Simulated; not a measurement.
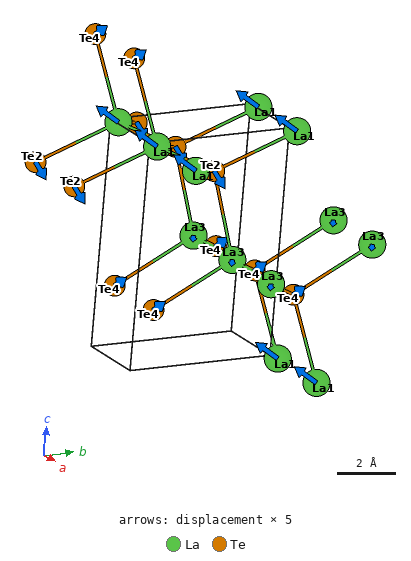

This is a relaxation of solid LaTe (built on the zincblende type) (coarse preliminary run). The starting structure is drawn; blue arrows show the displacements (the part carried along by the change of the cell is left out), magnified 5 times.

A ball-and-stick model of the cell of the calculation, reduced to other axes, repeated 2 × 1 × 1 with one cell outlined, seen slightly off an axis. Lengths and directions refer to the drawn axes.

Case: atoms moved at random (sigma 0.1 Å), then relaxed.

The calculation used DFT PBE, scalar-relativistic, plane waves, PAW. Set-up: plane-wave cutoff 420 eV; k-point mesh 6 × 6 × 6; occupations gaussian; smearing width 0.05 eV; no spin polarisation; cell and atoms relaxed; force threshold 0.02 eV/Å; at most 80 steps.

> Describe the change and its energy.

The atom that moves furthest relative to the cell is La1 (0.20 Å roughly along [−1 −2 1]). By element the largest moves are La 0.20 Å, Te 0.16 Å. The drawn cell changes at constant volume: a 5.117 → 5.153 Å (+0.7 %), b 5.117 → 5.121 Å (+0.1 %), c 8.863 → 8.821 Å (−0.5 %), α 73.2° → 73.4°, γ 60.0° → 59.6°. Among the contacts that change: La1–Te2 2.885 → 3.133 Å, La3–Te4 3.283 → 3.133 Å, Te2–La3 3.252 → 3.133 Å, La1–Te2 (another image) 3.244 → 3.133 Å. Among the angles between lasting bonds that change: Te2–La1–Te2 119.8° → 110.6°, La1–Te2–La1 119.8° → 110.6°, Te2–La1–Te4 99.2° → 108.3°. The space group stays P1 (No. 1). After 3 accepted moves (4 points after the start) the energy has fallen by 0.260 eV per cell of the calculation. The largest force component goes from 1.3 to 0.00098 eV/Å. The pressure goes from 0.55 to 0.00 GPa. At 1 point the geometry stayed and the basis and grid were re-selected for the new cell (energy shift of less than 0.05 meV per cell of the calculation at most each time).

Run time: the PBE cell relaxation behind this (4 atoms in its input) took 3.6 min (wall time) on 2 threads of Arm Neoverse V2, with a peak memory of 0.83 GiB. Command: `dft run input.yaml --threads 2 --pin off --max-ram 2662MiB --backend cpu --events-out ev --progress --plain --runs-dir out`. The host was shared with other jobs. The program was a development build.
